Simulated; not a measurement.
System: SnO₂.

How it was computed, with an electronic-structure code: relaxed lattice of one prototype by several density functionals, zero stress, symmetry kept, spin-unpolarised plane waves.

| setting | value |
| --- | --- |
| prototype | cubic fluorite host |
| atoms in cell | 3 |
| periodic directions | 3 |

What does the calculation give for the volume per atom by functional? The cases: PBEsol; r2SCAN; PBE.

r2SCAN gives 10.841 Å³, PBEsol 10.953 Å³ and PBE 11.345 Å³.

```json
{"functional": "PBEsol", "volume per atom (Å³)": "10.953", "lattice constant a (Å)": "5.084"}
{"functional": "r2SCAN", "volume per atom (Å³)": "10.841", "lattice constant a (Å)": "5.067"}
{"functional": "PBE", "volume per atom (Å³)": "11.345", "lattice constant a (Å)": "5.144"}
```

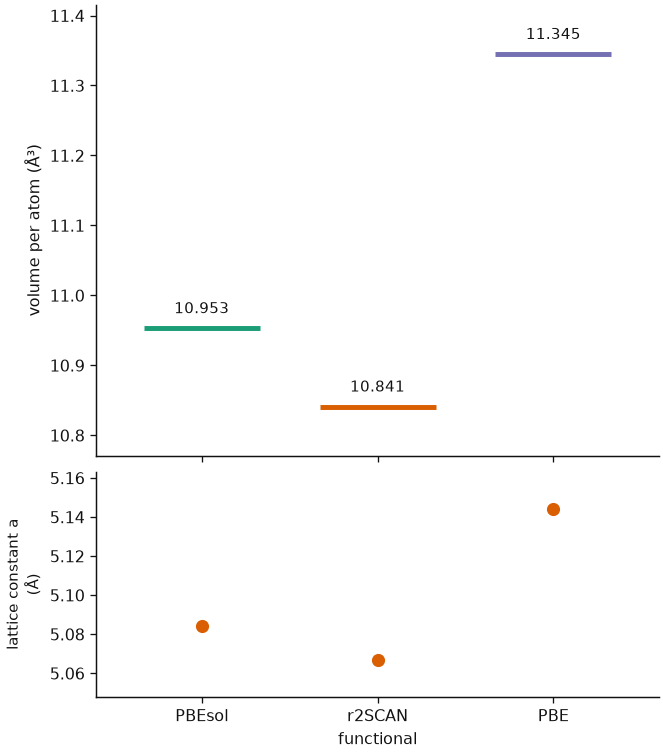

Run times: 3 timed runs behind this (inputs of 3 atoms) took 3.5 to 7.3 s of wall time each, on 2 threads of AMD EPYC 7R13 (Zen 3). The machines were shared, and the program was a development build.
